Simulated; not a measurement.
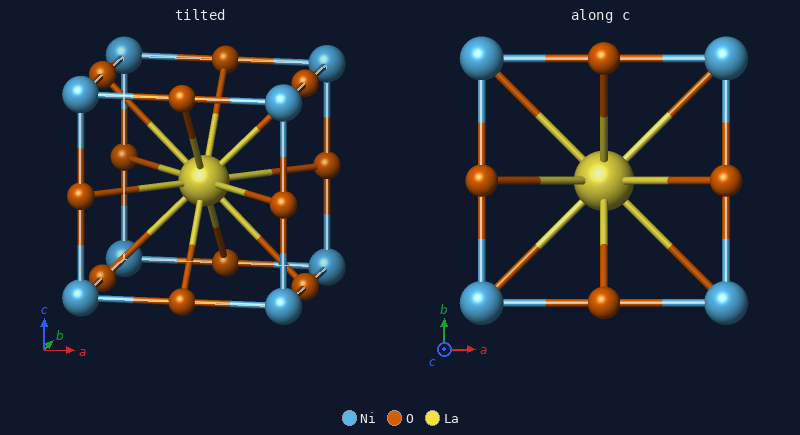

Structure drawing (ball-and-stick), viewed slightly off an axis and along the c axis. Lines trace the edges of the conventional unit cell. Cell: a = 3.97 Å, b = 3.97 Å, c = 3.97 Å, α = 90.00°, β = 90.00°, γ = 90.00°.

The geometry is that of a generated cell, made by putting these elements into a known structure type (the compound may or may not exist in this form), without relaxation. It was run through an electronic-structure code as a DFT input.

**Explain the picture.**

The solid is LaNiO3. The atoms follow space group Pm-3m (No. 221); the Bravais lattice is primitive cubic. This arrangement goes by the name cubic perovskite. Cell content 1 La, 1 Ni, 3 O; Z = 1. Ni is linked to six O in an octahedral arrangement at about 2.0 Å. About every O there are four La and two Ni in a distorted octahedral arrangement (about 2.8 Å to La, 2.0 Å to Ni). La is linked to twelve O in a cuboctahedral arrangement at about 2.8 Å. The bonds build a three-dimensional framework.

The calculation used an electronic-structure code, DFT, PAW plane waves, r2SCAN+U, with 500 eV cutoff, k-points about 0.27 Å⁻¹ apart, Gaussian smearing of 0.093 eV, U_eff = 3.41 eV on Ni d, collinear spins.

**Which atoms carry magnetic moments in this run, and how do they order?**

The state reached has parallel main moments. Sizes: Ni 1.4 μB; net moment 2.0 μB in the run's cell of 10 atoms.

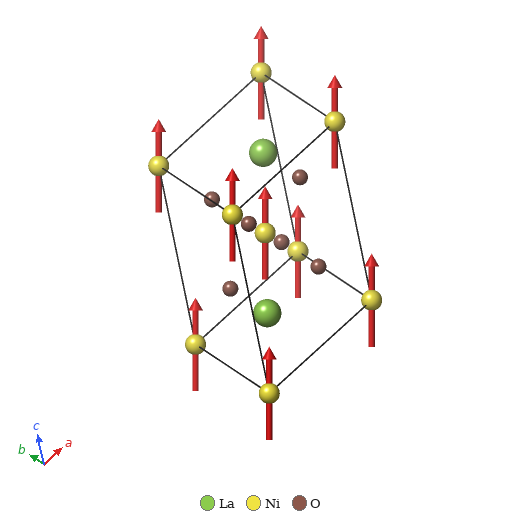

Site moments above 0.25 μB as arrows, small induced ones on non-metal atoms left out (red along the largest or up, blue against, purple across). The run's cell of 10 atoms is drawn, so axes and origin can differ from the first picture.

**How large a gap does the method give, if there is one?**

No gap: in this calculation bands cross the Fermi level.

**Predict the Bader charges.**

La +2.20 e; Ni +1.44 e; O -1.21 e.

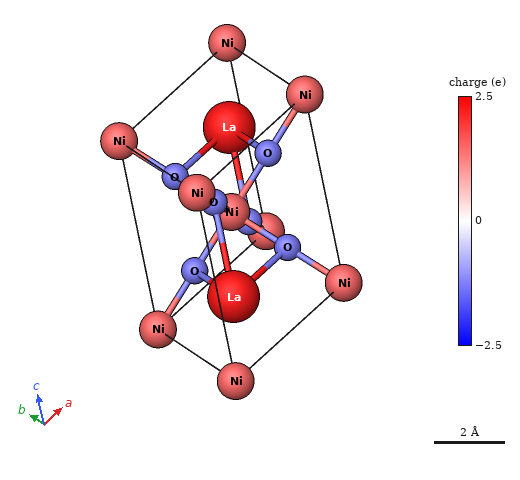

The atoms coloured by those charges. The run's cell of 10 atoms is drawn, so axes and origin can differ from the first picture.

**Is the structure relaxed at this level of theory?**

No. All forces vanish to within 0.01 eV/Å. The pressure is -15.3 GPa, so the cell would contract.

The run behind this (10 atoms in its input) took 92 s of wall time on 2 threads (processor not recorded). The program was a development build.
